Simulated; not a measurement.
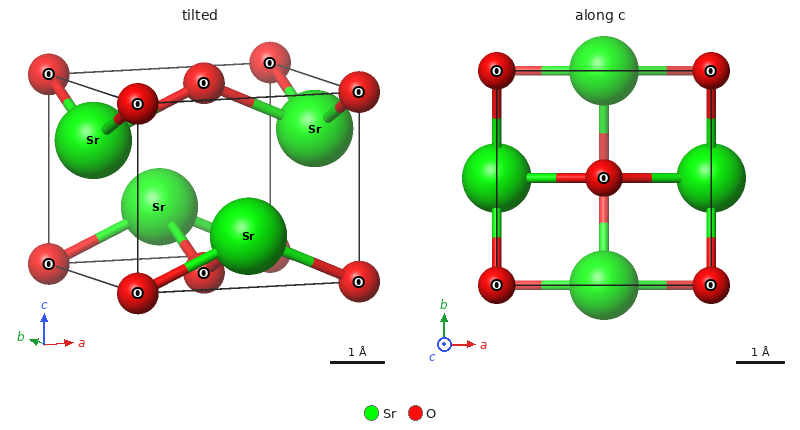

Ball-and-stick representation of a periodic structure, projected slightly off an axis and along the c axis. The conventional unit cell is outlined; an atom on or near a face, edge or corner is repeated at each equivalent position.

SrO, space group P4/nmm (No. 129), a = 4.486 Å, b = 4.486 Å, c = 3.597 Å, α = 90.00°, β = 90.00°, γ = 90.00°. Its origin is a structure type filled with these elements by a generator (whether the compound takes this form wasn't checked). Earlier steps of the study, as a rule a relaxation of our own, may have changed the cell and positions, so they can lie some per cent off the listed ones. It was the input of a calculation with the program.

This one geometry was computed with an electronic-structure code (DFT, plane waves, PAW) at six levels of theory: HSE06, PBE with spin-orbit coupling, PBE, r2SCAN, LDA and PBEsol.

> Which level gives the highest pressure at this volume, and what does that say about its equilibrium volume?

Highest: PBE with spin-orbit coupling (0.0 GPa) and PBE (0.0 GPa), which points to the largest equilibrium volume. Lowest, with the smallest volume: LDA (-6.3 GPa). Levels within 0.5 GPa of each other can't be told apart.

> How does the band gap change with the level of theory?

LDA: a gap of 2.33 eV on the k-mesh; PBEsol: a gap of 2.41 eV on the k-mesh; PBE: a gap of 2.52 eV, indirect; PBE with spin-orbit coupling: a gap of 2.53 eV on the k-mesh; r2SCAN: a gap of 3.13 eV on the k-mesh; HSE06: a gap of 3.87 eV on the k-mesh.

> Collect the results in a table.

| level | cutoff (eV) | k-mesh of the run's cell | gap (eV) | pressure (GPa) |
| --- | --- | --- | --- | --- |
| HSE06 | 420 | 4×4×6 | 3.87 | -2.0 |
| PBE with spin-orbit coupling | 420 | 8×8×10 | 2.53 | 0.0 |
| PBE | 420 | 8×8×10 | 2.52 | 0.0 |
| r2SCAN | 500 | 8×8×10 | 3.13 | -1.8 |
| LDA | 420 | 8×8×10 | 2.33 | -6.3 |
| PBEsol | 420 | 8×8×10 | 2.41 | -3.4 |

Gaps are taken on the k-mesh, the band path or extra points of each run.

Wall-clock times with 4 atoms in the input: LDA single point, 4.2 s; PBEsol single point, 4.4 s; r2SCAN single point, 13 s; HSE06 single point, 23 s; PBE single point, 27 s; PBE single point with spin-orbit coupling, 36 s. They ran on 2 threads of Arm Neoverse V1. Launch command: `dft run input.yaml --threads 2 --pin off --max-ram 2662MiB --backend cpu --events-out ev --progress --plain --runs-dir out`. Each time covers all that its run computed. The hosts were shared, and the program was a development build.
